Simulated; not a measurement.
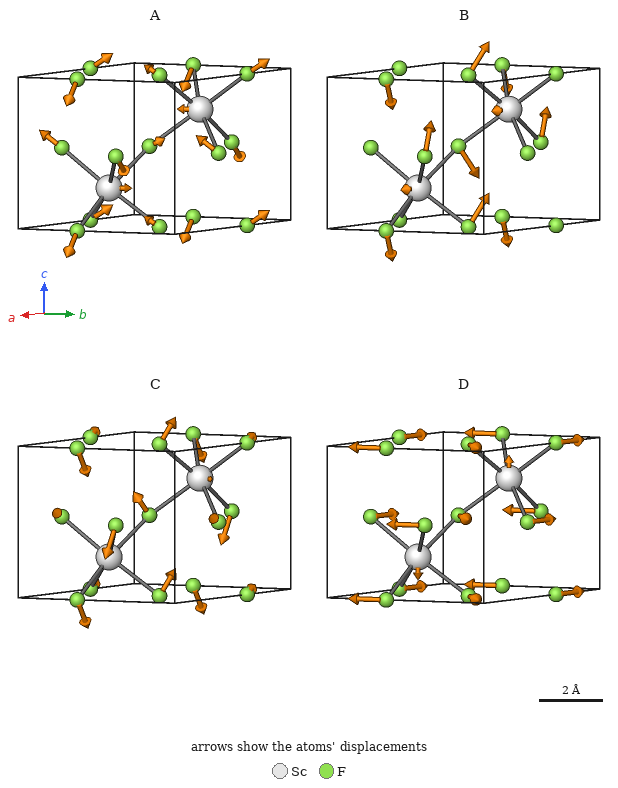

Four optical modes of crystalline ScF3 (a generated structure) at the zone centre, in no order (one member of each degenerate set). The orange arrows give the relative displacements of the atoms. The picture is a ball-and-stick view of the cell of the calculation, seen from a free direction.

All numbers below come from an electronic-structure code, DFT PBE, scalar-relativistic, plane waves, PAW. (plane-wave cutoff 420 eV; k-point mesh 6 × 6 × 6; occupations fixed; no spin polarisation)

Frequencies are those without the non-analytic (LO–TO) term.

Rank the modes by frequency, softest first.

C (108 cm⁻¹), D (142 cm⁻¹), B (207 cm⁻¹), A (392 cm⁻¹). C, E₂: Atoms of one kind move against one another, with no net shift of any sublattice; the F–Sc bond lengths don't change to first order, so for these it is a bending, tilting or sliding motion; the kinetic energy is shared as F 98 %, Sc 2 %. D, B₁: Atoms of one kind move against one another, with no net shift of any sublattice; it mainly bends the F–Sc bonds; the kinetic energy is shared as F 90 %, Sc 10 %. B, E₁: It mainly bends the F–Sc bonds; the kinetic energy is shared as F 83 %, Sc 17 %. A, E₂: Atoms of one kind move against one another, with no net shift of any sublattice; of the bonds it mainly stretches F–Sc, some lengthening while others shorten; the kinetic energy is shared as F 84 %, Sc 16 %.

The PBE phonon run behind this needed 25 min on one thread of Arm Neoverse V1, with a peak memory of 1.9 GiB. Command: `dft run input.yaml --threads 1 --pin off --max-ram 2560MiB --backend cpu --events-out ev --progress --plain --runs-dir out`. The host was shared, and the program was a development build.
